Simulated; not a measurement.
# How the conductance of RuAl/MgO/V changes with thickness, part 3 of 7

Aim: the conductance of RuAl/MgO/V junctions as the barrier thickens. The lower electrode is RuAl B2(001), the upper one V bcc(001); the barrier is MgO rock salt(001) (non-polar). In the first transport cell, after relaxation, the nearest pair of electrode and barrier is Al–O at 2.02 Å, along the normal, at the lower face and V–O at 2.12 Å, along the normal, at the upper one. All share a net of side 3.003 Å, which strains the lower electrode by +0.1 %, the upper one by +0.8 % and the barrier by -0.1 %, against typed lattice constants near PBE's. The first steps treat the bulk electrodes alone.

PBE DFT, plane waves, PAW files (the session's first sound run).

So far: Set-up; The strained electrode, electrode RuAl B2(001), k-mesh 12×12×10; Layer spacing of the electrode, electrode V bcc(001), k-mesh 12×12×11; Relaxing the interfaces.

The structure was built from a prototype and need not be the compound's stable phase.

## 4. Relaxing the interfaces (continued)

Step by step:

```
step  energy less that of the first step (eV)  largest force component (eV/Å)
   1                                   0.0000                          2.7049
   2                                  -0.4088                          0.5670
   3                                  -0.4782                          0.2142
   4                                  -0.4819                          0.2807
   5                                  -0.4928                          0.0813
   6                                  -0.4936                          0.0203
```

Forces are held to the 8 operations that the run works with; a distortion that breaks them can't arise in this run.

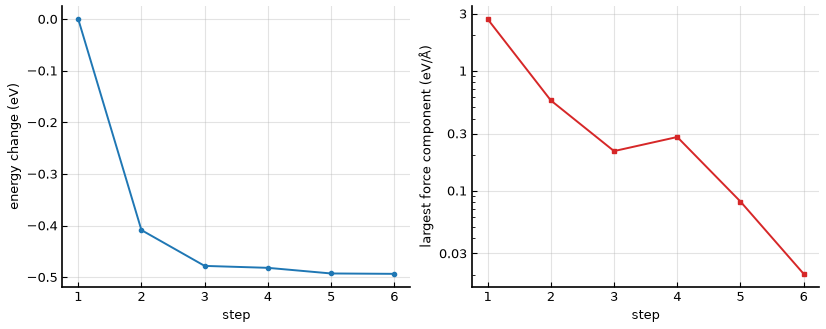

Energy and largest force along the relaxation.

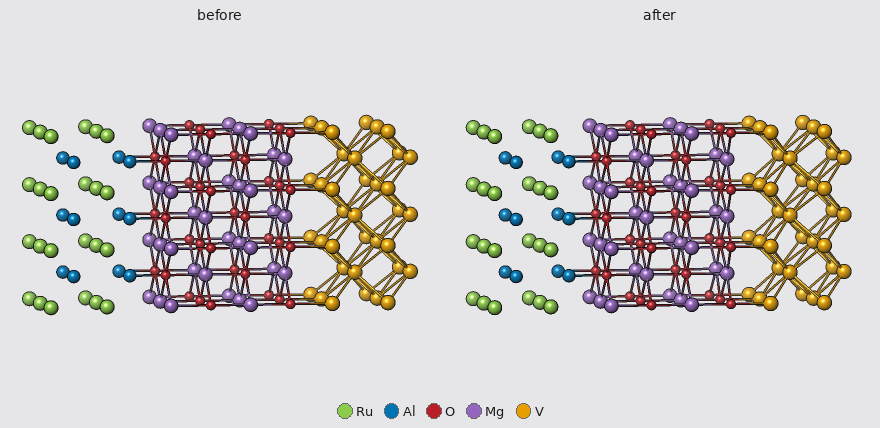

Before and after, at one scale.

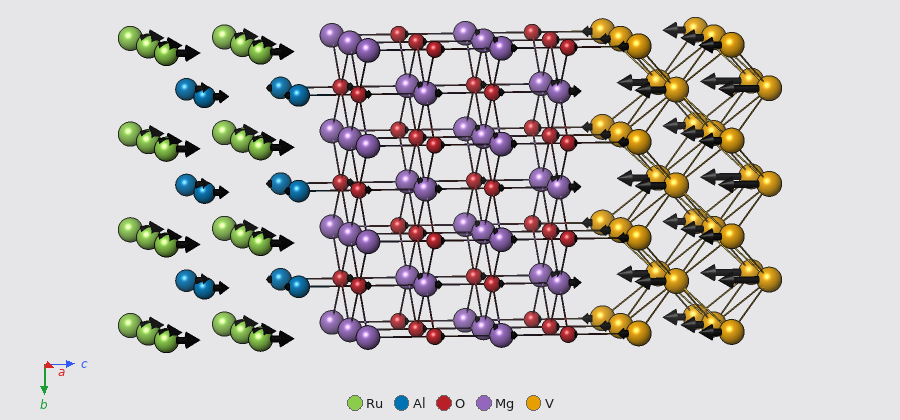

Displacements in the relaxation, exaggerated; the longest in the cell stands for 0.34 Å. 2×3×1 cells are drawn. Some periodic images of atoms are drawn too.

The atoms that moved most (Å):

```
atom     dx     dy      dz  length
 V16  0.000  0.000  -0.339   0.339
 V14  0.000  0.000  -0.258   0.258
 Ru1  0.000  0.000   0.199   0.199
 Ru3  0.000  0.000   0.198   0.198
 V15  0.000  0.000  -0.190   0.190
 Al2  0.000  0.000   0.131   0.131
Mg12  0.000  0.000   0.104   0.104
 V13  0.000  0.000  -0.090   0.090
```

Final coordinates:

```cif
data_structure
_symmetry_space_group_name_H-M 'P 1'
_symmetry_Int_Tables_number 1
_cell_length_a 3.0030
_cell_length_b 3.0030
_cell_length_c 35.4810
_cell_angle_alpha 90.000
_cell_angle_beta 90.000
_cell_angle_gamma 90.000
_cell_volume 319.97
loop_
_atom_site_label
_atom_site_type_symbol
_atom_site_fract_x
_atom_site_fract_y
_atom_site_fract_z
_atom_site_occupancy
Ru1 Ru 0.00000 0.00000 0.23108 1
Al2 Al 0.50000 0.50000 0.27140 1
Ru3 Ru 0.00000 0.00000 0.31556 1
Al4 Al 0.50000 0.50000 0.35088 1
O5 O 0.50000 0.50000 0.40788 1
Mg6 Mg 0.00000 0.00000 0.40675 1
O7 O 0.00000 0.00000 0.46716 1
Mg8 Mg 0.50000 0.50000 0.46799 1
O9 O 0.50000 0.50000 0.52752 1
Mg10 Mg 0.00000 0.00000 0.52771 1
O11 O 0.00000 0.00000 0.58681 1
Mg12 Mg 0.50000 0.50000 0.58902 1
V13 V 0.00000 0.00000 0.64668 1
V14 V 0.50000 0.50000 0.68371 1
V15 V 0.00000 0.00000 0.72741 1
V16 V 0.50000 0.50000 0.76497 1
```

Numbers from this step:

| Item | Value |
| --- | --- |
| free energy | -34456.2502 eV |
| Fermi energy | 6.722 eV |

The largest force component on a free atom ends at 0.020 eV/Å. At one or more of this run's solves the program warned of density in the dipole ramp over its bound, where dipole, forces and levels can be off.

## 5. T(E) of the junction

This step: PBE DFT, plane waves, PAW files; ballistic transmission by layer matching between semi-infinite leads.

System of this step: RuAl/MgO/V. The cell holds 34 atoms: 8 Al, 7 Ru, 4 O, 4 Mg and 11 V. Cell: a = 3.003 Å, b = 3.003 Å, c = 60.056 Å, α = 90.0°, β = 90.0°, γ = 90.0°. Regions: left electrode, 15 atoms (8 Al and 7 Ru); barrier, 8 atoms (4 O and 4 Mg); right electrode, 11 atoms (11 V). Vacuum lies along c.

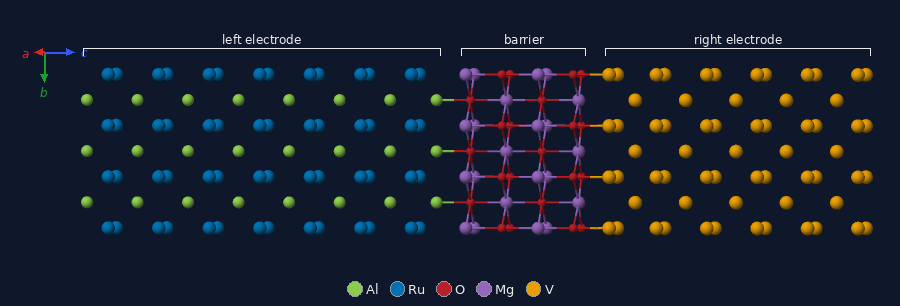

The cell of this step (aluminium green, ruthenium blue, oxygen red, magnesium purple, vanadium orange). 1×3×1 cells are drawn. Some periodic images of atoms are drawn too.

The relaxed core is set between ideal electrode layers (this cell holds 4 atomic planes between the electrodes; where that differs from the relaxed slab, whole periods were copied in or cut out without a new relaxation), which the solver continues as semi-infinite leads. A wide energy window on a coarse mesh (12×12) shows where the Fermi level lies against the barrier's bands; the projected density of states shows how far the metals' states reach in.

File input.yaml:

```yaml
crystal:
  lattice:
    - [3.003, 0.0, 0.0]
    - [0.0, 3.003, 0.0]
    - [0.0, 0.0, 60.0563883453]
  atoms:
    - { symbol: Al, position: [0.5, 0.5, 0.1165571256] }
    - { symbol: Ru, position: [0.0, 0.0, 0.1415595777] }
    - { symbol: Al, position: [0.5, 0.5, 0.1665620299] }
    - { symbol: Ru, position: [0.0, 0.0, 0.191564482] }
    - { symbol: Al, position: [0.5, 0.5, 0.2165669341] }
    - { symbol: Ru, position: [0.0, 0.0, 0.2415693863] }
    - { symbol: Al, position: [0.5, 0.5, 0.2665718384] }
    - { symbol: Ru, position: [0.0, 0.0, 0.2915742906] }
    - { symbol: Al, position: [0.5, 0.5, 0.3165767427] }
    - { symbol: Ru, position: [0.0, 0.0, 0.3415791948] }
    - { symbol: Al, position: [0.5, 0.5, 0.366581647] }
    - { symbol: Ru, position: [0.0, 0.0, 0.3915840991] }
    - { symbol: Al, position: [0.5, 0.5, 0.4165865512] }
    - { symbol: Ru, position: [0.0, 0.0, 0.4415890034] }
    - { symbol: Al, position: [0.5, 0.5, 0.4624590495] }
    - { symbol: O, position: [0.5, 0.5, 0.4961334308] }
    - { symbol: Mg, position: [0.0, 0.0, 0.4954636223] }
    - { symbol: O, position: [0.0, 0.0, 0.5311519341] }
    - { symbol: Mg, position: [0.5, 0.5, 0.5316432252] }
    - { symbol: O, position: [0.5, 0.5, 0.5668135046] }
    - { symbol: Mg, position: [0.0, 0.0, 0.5669280884] }
    - { symbol: O, position: [0.0, 0.0, 0.6018440493] }
    - { symbol: Mg, position: [0.5, 0.5, 0.6031480804] }
    - { symbol: V, position: [0.0, 0.0, 0.6372113752] }
    - { symbol: V, position: [0.5, 0.5, 0.6590919367] }
    - { symbol: V, position: [0.0, 0.0, 0.6840198186] }
    - { symbol: V, position: [0.5, 0.5, 0.7089477006] }
    - { symbol: V, position: [0.0, 0.0, 0.7338755826] }
    - { symbol: V, position: [0.5, 0.5, 0.7588034645] }
    - { symbol: V, position: [0.0, 0.0, 0.7837313465] }
    - { symbol: V, position: [0.5, 0.5, 0.8086592285] }
    - { symbol: V, position: [0.0, 0.0, 0.8335871105] }
    - { symbol: V, position: [0.5, 0.5, 0.8585149924] }
    - { symbol: V, position: [0.0, 0.0, 0.8834428744] }
kpoints:
  mp_grid: { grid: [10, 10, 1] }
scf:
  occupations: { method: fermi_dirac, width: 0.1 }
  max_iter: 150
hamiltonian:
  xc: pbe
output:
  transmission:
    kmesh: [12, 12]
    e_range: [-4, 2]
    de: 0.1
    leads: [[6, 8], [28, 29]]
  dos: { projected: true, e_range: [-6, 5], de: 0.05 }
  write_potential: true
  write_density: true
  volumetric_format: npy
  elf: true
```

Started as:

```
> dft run input.yaml --threads 4 --pin off --max-ram 12288MiB --backend cpu --events-out ev --progress --plain --runs-dir out
```

Numbers of over 12 decimals in the logs are rounded to 6 here.

The program printed:

```text
[...]
Crystal: 34 atoms, lattice volume = 541.589 Å³
Basis set: ecut = 420 eV, 10353 PW (Γ)
Bands: 206, of which v1, the nominal top of the filled ones, is band 172 counted from 1 (171 counted from 0)
Symmetry: 8 space group operations
[...]
k-points: 21 of 100
[...]
SCF iter   1: F=—  HF=-87473.147365 eV  |F-HF|=—  |Δ(HF+E_count)|=         —  Δρ=5.40e-2  dr2=2.88e3  ethr=1.77e-3  ⟨swp⟩=7.5  Hψ=19716  notcnv=0
[...]
SCF iter  11: F=-87470.405213 eV  HF=-87470.405213 eV  |F-HF|=6.24e-8  |Δ(HF+E_count)|=   1.19e-8  Δρ=1.97e-6  dr2=7.85e-8  ethr=2.92e-11  ⟨swp⟩=3.0  Hψ=8212  notcnv=0
SCF 1 converged in 11 iterations: F = -87470.405213 eV  dr2 = 7.85e-8
[...]
transmission: 136 of 1344 steps passed
transmission: 270 of 1344 steps passed
[...]
transmission: 1344 of 1344 steps passed
WARN: The output density's exchange-correlation potential varies sharply where the density is thin. Do not read a vacuum level from v_tot or v_xc, or from such a field of the output density. On a cell that repeats whose density bears no net charge and no dipole along the vacuum's axis use v_es (v_loc + v_h of the components); under efield.dipole_correction with no amplitude use v_es + v_field, which holds any externa [...]
SCF converged after 11 iterations
Free energy (F): -87470.405213 eV
[...]
Internal energy: -87469.494825 eV  (E = F + TS)
E sigma→0 (E₀):  -87469.950019 eV
Entropy (-TS):   -0.910388 eV (-26.776 meV/atom)
Fermi energy:    11.375909 eV
[...]
--- Band table (eV; the first three rows and the last of 21) ---
  k-point 0: bands = [... 168 lower, 11.7154, 11.7441, 11.7441, 11.7533, 11.7596, 11.7596, 11.7746, 11.7746, ... 30 higher]
  k-point 1: bands = [... 168 lower, 11.5244, 11.5435, 11.5660, 11.6274, 11.6326, 11.6327, 11.7216, 11.7271, ... 30 higher]
  k-point 2: bands = [... 168 lower, 11.2737, 11.3327, 11.3334, 11.4028, 11.4731, 11.5137, 11.6416, 11.6722, ... 30 higher]
  k-point 20: bands = [... 168 lower, 12.4863, 12.6183, 12.6183, 12.6695, 12.7334, 12.7691, 12.8562, 12.8767, ... 30 higher]
--- Transmission ---
  basis      : 81 plane waves across, 48 finite elements along
  points     : 28, standing for a mesh of 12 x 12
  energies   : 61 from -4.000000 to 2.000000 eV about the Fermi level, 0.100000 eV apart; the leads are filled to 0.000000 eV, and channels, transmission and decay are at 0.000000 eV
  crystal 0  : Ru1Al1, at the sites [6, 8], period 3.0031 Å, over 21.02 Å; its Hamiltonian steps by up to 5.7 meV
    offset         : up to 0.0000 Å between an atom of the period and one for which it stands
    channels       : 1.354167e0 a spin
    conductance    : none, the energies end too early or step too widely for 300 K: set another output.transmission.e_range or a lower de, or, where they end at an eighth of basis.ecutwfc, a higher one
    slowest decay  : 0.0543 /Å at (0.0833, 0.0000)
  crystal 1  : V1, at the sites [28, 29], period 1.4971 Å, over 14.97 Å; its Hamiltonian steps by up to 10.1 meV
[...]
channels       : 2.409722e0 a spin
[...]
slowest decay  : 0.1152 /Å at (0.4167, 0.2500)
  junction   : crystal 0 to crystal 1, 19.07 to 45.52 Å
    transmission   : 4.329143e-6 a spin
[...]
```

It took 2.8 min on 4 threads of Intel Xeon Platinum 8488C (Sapphire Rapids), shared host; peak memory 4 GiB.

This run has no spin polarisation although its electron count is odd.

This step gave:

| Quantity | Value |
| --- | --- |
| free energy | -87470.4052 eV |
| Fermi energy | 11.38 eV |
| level to which the leads are filled | 0 eV from the Fermi level |
| transmission at the Fermi level (a spin, zone mean) | 4.33e-6 |
| channels of the lower lead | 1.354 |
| channels of the upper lead | 2.410 |
| potential step in the lower lead | 5.7 meV |
| potential step in the upper lead | 10.1 meV |

One spin. The transmission, zone mean by energy, zero at the Fermi level:

```
energy (eV)  transmission, zone mean
     -4.000                  0.00186
     -3.500                  0.00576
     -3.000                   1.1e-4
     -2.500                   1.3e-4
     -2.000                   4.2e-6
     -1.500                   5.8e-6
     -1.000                   9.8e-6
     -0.500                   8.5e-6
      0.000                   4.3e-6
      0.500                   3.3e-6
      1.000                   2.8e-6
      1.500                   3.2e-6
      2.000                   1.5e-4
```

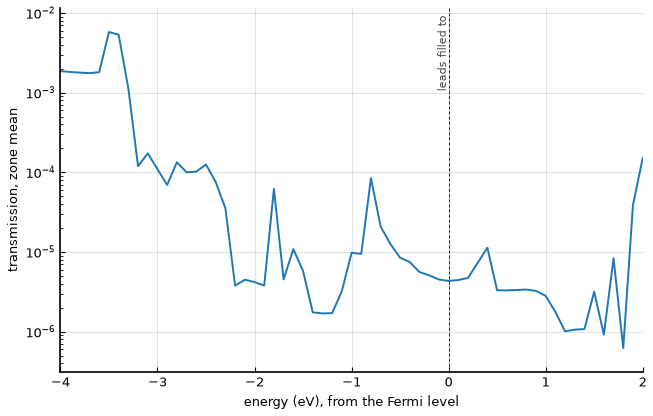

Transmission, zone mean, plotted against energy.

One spin. Open channels, zone mean against energy, zero at the Fermi level:

```
energy (eV)  lower lead  upper lead
     -4.000       0.924       0.479
     -3.500        1.22       0.646
     -3.000           1        1.06
     -2.500       0.729        1.59
     -2.000       0.924        1.22
     -1.500        1.02       0.771
     -1.000        2.13        1.97
     -0.500        2.13        2.30
      0.000        1.35        2.41
      0.500       0.743        1.15
      1.000       0.438        1.01
      1.500       0.431        1.65
      2.000       0.583        2.61
```

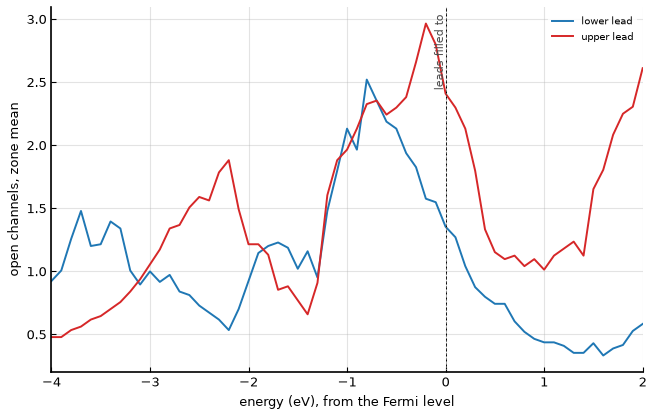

Open channels, zone mean, plotted against energy.

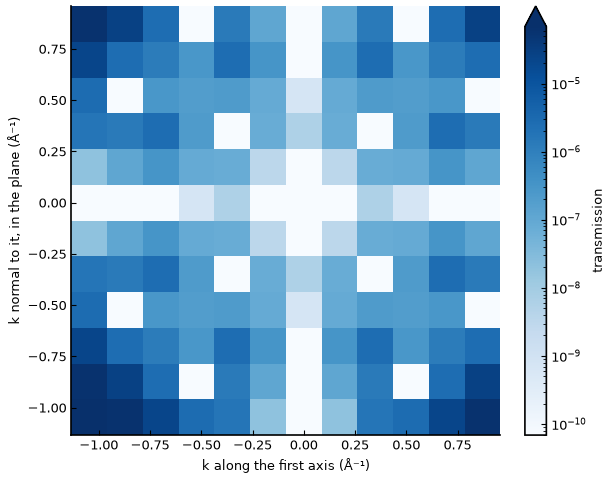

Transmission over k1 and k2. At 0.0000 eV from the Fermi level; zeros and values more than six decades under the largest are shown at that floor.

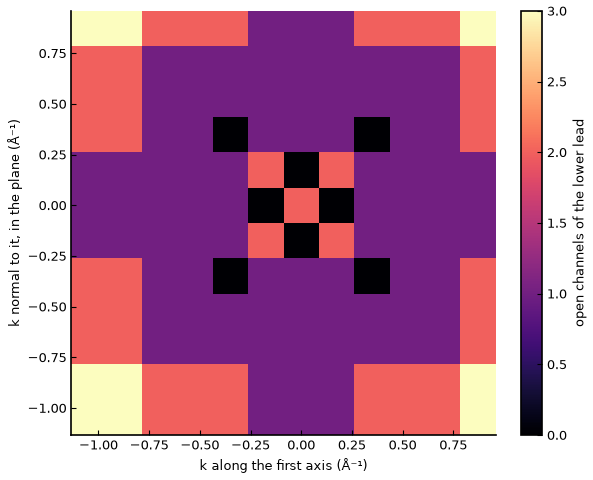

Open channels of the lower lead over k1 and k2. At 0.0000 eV from the Fermi level.

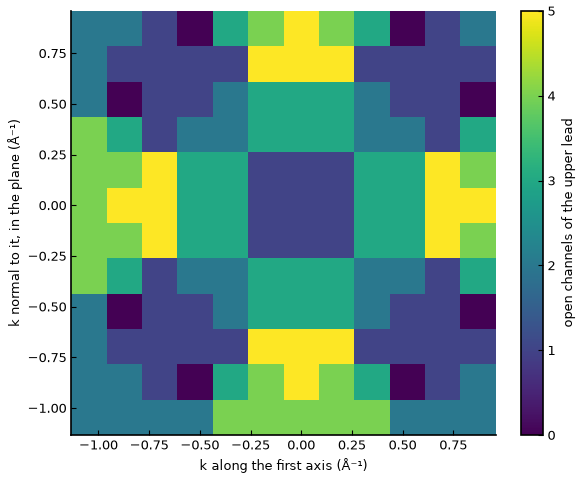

Open channels of the upper lead over k1 and k2. At 0.0000 eV from the Fermi level.

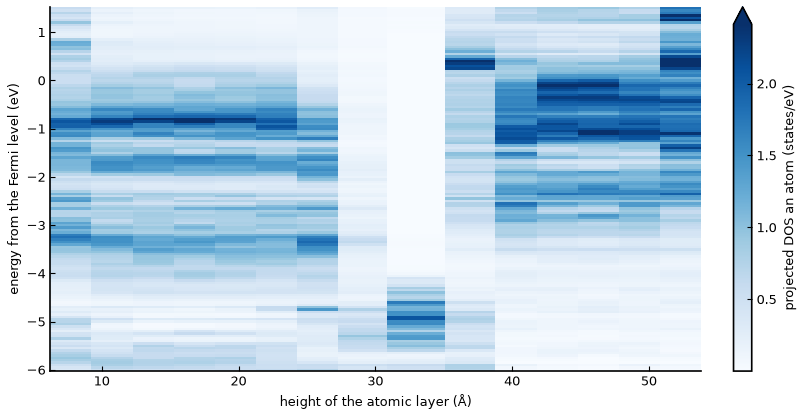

Projected DOS an atom over height of the atomic layer and energy from the Fermi level. Layers: Al Ru Al Ru Al Ru Al Ru Al Ru Al Ru Al Ru Al MgO MgO MgO MgO V V V V V V V V V V V; projections on atoms miss part of the total, and the computed bands can run out at the top of the range; a column is the mean of 2 neighbouring layers, the last of those left over.

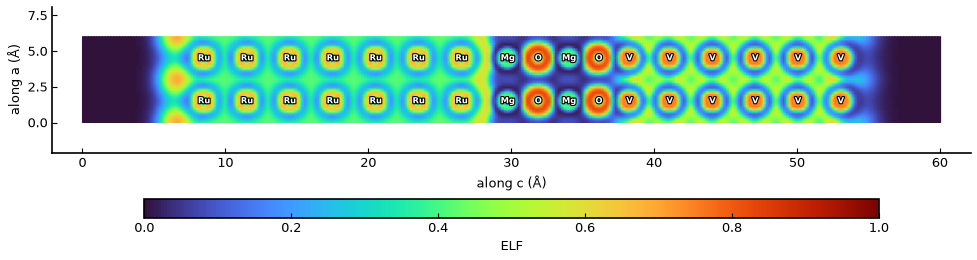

ELF in the ca plane at fractional y = 0.000, with atoms of Ru and Mg and O and V within 0.2 Å of it. It is the smooth field of the valence electrons, not physical close to the nuclei. The map starts off the cell's origin, so that atoms lie inside it.

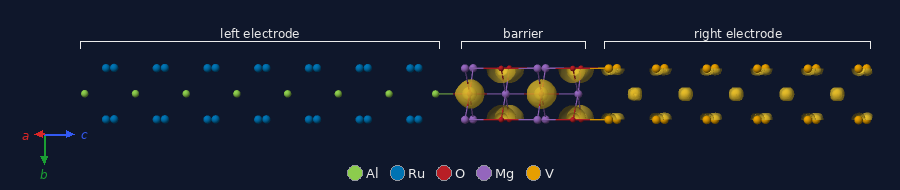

Surface of ELF = 0.75.

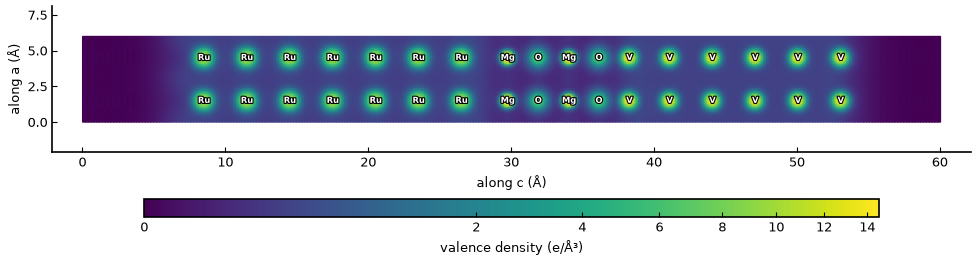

Valence density in the ca plane at fractional y = 0.000, with atoms of Ru and Mg and O and V within 0.2 Å of it. It is the smooth field of the valence electrons, not physical close to the nuclei. The map starts off the cell's origin, so that atoms lie inside it. The colour scale is stretched toward low values.

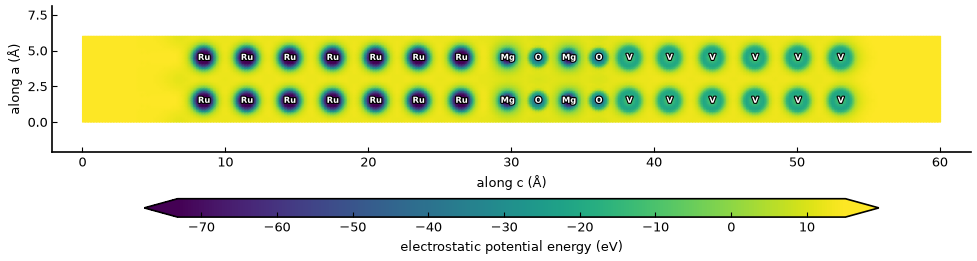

Electrostatic potential energy in the ca plane at fractional y = 0.000, with atoms of Ru and Mg and O and V within 0.2 Å of it. With pseudopotentials it is smooth inside the atoms' cores, unlike the true potential. The map starts off the cell's origin, so that atoms lie inside it.

At the Fermi level the transmission is 4.3e-6, as a zone mean for one spin on this coarse mesh. At the Fermi level the layers of this cell's barrier hold from 4.8e-4 to 0.044 states an eV and atom. In the worse lead the potential repeats within 10 meV, which the program lets pass.

(Continued in part 4 of 7.)

[Logs are printed without paths, hosts, clocks, repeated set-up lines and the standing remarks that a program may print on its own settings, such as how far it seeks lower states.]

[Hosts, paths, dates, database ids (printed as entryN), source tags and the programs' standing remarks are cut or masked in the printed files.]
